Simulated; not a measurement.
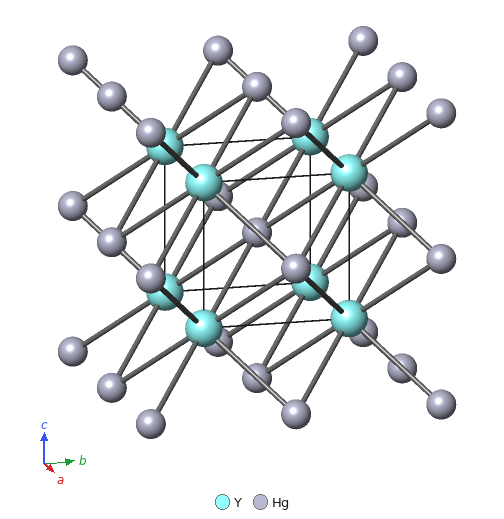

An orthographic ball-and-stick view of the structure, slightly off an axis. The lines enclose the conventional unit cell; boundary atoms appear with their images. Bonded atoms from the next cells complete the picture.

YHg, caesium chloride (CsCl, B2) type, space group Pm-3m (No. 221), a = 3.728 Å, b = 3.728 Å, c = 3.728 Å, α = 90.00°, β = 90.00°, γ = 90.00°. Provenance: a structure type known for this compound. Earlier steps of the study may have refined or changed the cell and positions. The program was used for an electronic-structure calculation on it.

This one geometry was computed with an electronic-structure code (DFT, plane waves, PAW) at five levels of theory: r2SCAN, LDA, PBE with spin-orbit coupling, PBE and PBEsol.

Which level gives the highest pressure at this volume, and what does that say about its equilibrium volume?

Answer. Highest: PBE (0.0 GPa), which points to the largest equilibrium volume. Lowest, with the smallest volume: LDA (-5.6 GPa). Levels within 0.5 GPa of each other can't be told apart.

How does the band gap change with the level of theory?

Answer. All levels give a metal.

Collect the results in a table.

Answer.
| level | cutoff (eV) | k-mesh of the run's cell | gap (eV) | pressure (GPa) |
| --- | --- | --- | --- | --- |
| r2SCAN | 500 | 10×10×10 | metal | -1.3 |
| LDA | 420 | 10×10×10 | metal | -5.6 |
| PBE with spin-orbit coupling | 420 | 10×10×10 | metal | -0.7 |
| PBE | 420 | 10×10×10 | metal | 0.0 |
| PBEsol | 420 | 10×10×10 | metal | -3.3 |

Gaps are taken on the k-mesh, the band path or extra points of each run.

Wall time of the runs with 2 atoms in the input: LDA single point, 1.9 s; PBEsol single point, 1.9 s; r2SCAN single point, 5.2 s; PBE single point, 10 s; PBE single point with spin-orbit coupling, 14 s. They ran on 2 threads of Arm Neoverse V1. Launch command: `dft run input.yaml --threads 2 --pin off --max-ram 2662MiB --backend cpu --events-out ev --progress --plain --runs-dir out`. The times give a sense of scale, and aren't a controlled comparison. The hosts were shared, so the times are rough. The program was a development build.
